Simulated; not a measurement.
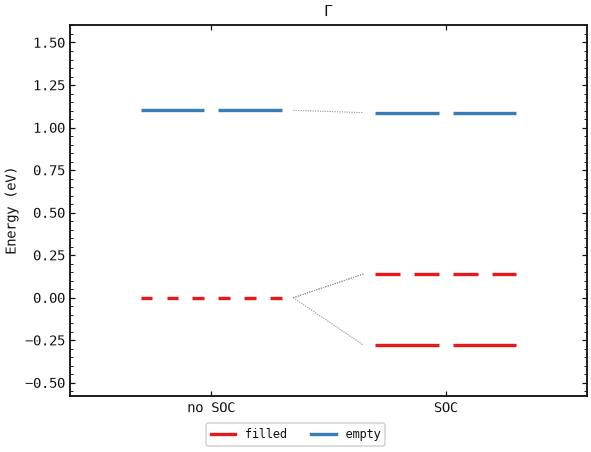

Levels at Γ, each bar one state with spin counted. Zero is the valence top without spin-orbit coupling, and the two sets are aligned on the mean of the six top valence states at Γ.

System: zincblende CuI, space group F-43m, 2 atoms in the primitive cell, in a cell relaxed beforehand; cubic a = 6.079 Å. Run without spin-orbit coupling: PBE, all-electron LAPW, 12×12×12 k mesh, Fermi-Dirac smearing of 0.05 eV. Run with it: PBE, all-electron LAPW, 12×12×12 k mesh, Fermi-Dirac smearing of 0.05 eV. Neither carries moments.

Q: How does spin-orbit coupling split the valence top at Γ?

A: The threefold valence top at Γ (six states with spin) splits into a fourfold level on top and a twofold one 0.42 eV below it, the split-off level.

Q: What happens to the direct gaps?

A: The vertical gap goes from 1.10 to 0.95 eV at Γ. A third of the splitting is 0.14 eV, which accounts for the change at Γ: the fourfold level rises by about that much.

Q: And the smallest gap over all k points computed?

A: It narrows from 1.10 eV (valence top at Γ, conduction bottom at Γ) to 0.95 eV.

LDA, GGA and most meta-GGA functionals understate gaps.

Of two timed runs behind this (inputs of 2 atoms), the shorter took 52 s of wall time and the longer 5.1 min, on one thread (processor not recorded). The program was a development build.
